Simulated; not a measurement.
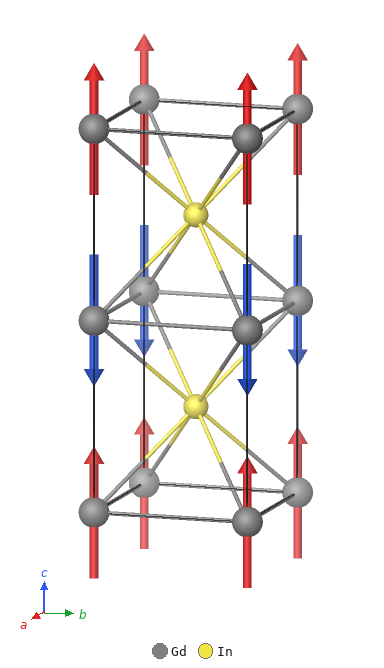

A ball-and-stick rendering, viewed slightly off an axis. One simulation cell is framed, with atoms on its boundary repeated. Arrows are the site magnetic moments above 0.25 μB; longer means larger, and red and blue are up and down (without spin-orbit coupling the axis itself is arbitrary).

This is the state reached for GdIn. Calculation details: DFT PBE+U, scalar-relativistic, plane waves, PAW; plane waves up to 420 eV, an 8×8×4 sampling of the Brillouin zone, Gaussian smearing of 0.05 eV, U_eff = 6.00 eV on Gd f, collinear spins.

**Which kind of magnetic order is this?**

Antiferromagnetic (within this cell). Site moments: 1 Gd +7.3 μB and 1 Gd −7.3 μB. The net spin moment of the whole cell is 0.0 μB.

The model was built from a structure type known for this compound. It was relaxed at fixed volume with the program, DFT PBE+U, scalar-relativistic, plane waves, PAW.

The PBE+U fixed-volume relaxation behind this (4 atoms in its input) took 8.2 min of wall time on 2 threads (processor not recorded). Command: `dft run input.yaml --threads 2 --pin off --max-ram 2662MiB --backend cpu --events-out ev --progress --plain --runs-dir out`. The program was a development build.
